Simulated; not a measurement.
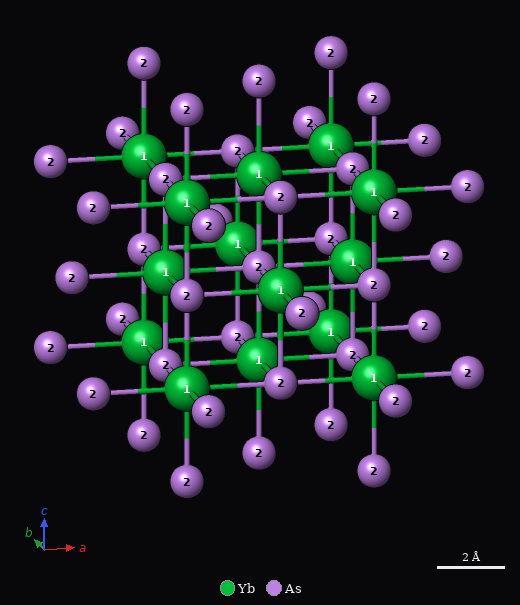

The starting point is solid YbAs (a generated structure, set up in Fm-3m). A ball-and-stick model of the conventional cell (4 times the calculation's cell), seen slightly off an axis. Lengths and directions refer to the drawn axes.

Computed with DFT, LDA, PAW with the program's default frozen-core files, scalar-relativistic. Settings: plane-wave cutoff 420 eV; k-point mesh 10 × 10 × 10; occupations fermi dirac; smearing width 0.05 eV; no spin polarisation.

Now this is done to it. All lengths are scaled by +1.3 % (volume +4.0 %), the atoms keeping their fractional coordinates. No relaxation follows.

What is the effect?

It costs 39.7 meV per atom. Pressure: −5.6 GPa before, −7.2 GPa after. All forces vanish by symmetry. Some distances before and after: As–Yb 2.903 → 2.942 Å. The space group stays Fm-3m (No. 225).

Timing: of two timed runs behind this (inputs of 2 atoms), the shorter needed 4.1 s of wall time and the longer 4.9 s, on one thread (processor not recorded). The program was a development build.
